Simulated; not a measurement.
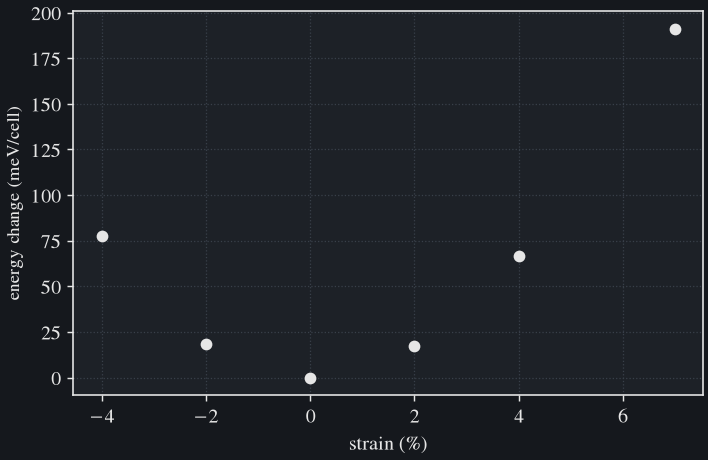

The picture above shows the energy change against strain for TiTe₂ (a slab or sheet, periodic in two directions).

Structure:
```yaml
crystal:
  lattice:
    - [3.67980, 0.00000, 0.00000]
    - [-1.83990, 3.18680, 0.00000]
    - [0.00000, 0.00000, 32.00000]
  atoms:
    - { symbol: Ti, position: [0.00000, 0.00000, 0.50000] }
    - { symbol: Te, position: [0.33333, 0.66667, 0.55506] }
    - { symbol: Te, position: [0.66667, 0.33333, 0.44494] }
```

Calculation: a free-standing sheet under strain in its plane, atoms relaxed at each strain, energy counts from the given unstrained cell, the sheet is isolated along c, plane waves with PAW datasets, Γ-centred k mesh. Level: PBE with D3(BJ), no spin polarisation.

| setting | value |
| --- | --- |
| wave cutoff | 420 eV |
| k mesh | 15×15×1 |
| occupations | Gaussian |
| smearing width | 0.1 eV |
| boundary | isolated |
| strain kind | biaxial |

### Is the starting structure at a minimum along this coordinate?

Yes: the energy rises on both sides of the starting structure, which is therefore a minimum along this path.

The computed values:

| strain (%) | energy change (meV/cell) |
| --- | --- |
| −4 | 78 |
| −2 | 18 |
| 0 | 0 |
| 2 | 17 |
| 4 | 67 |
| 7 | 191 |

Wall times with 3 atoms in the input: PBE+D3(BJ) relaxation (5 runs), 58 to 73 s each; PBE+D3(BJ) cell relaxation, 72 s. They ran on one thread (processor not recorded). This isn't a like-for-like benchmark. The program was a development build.
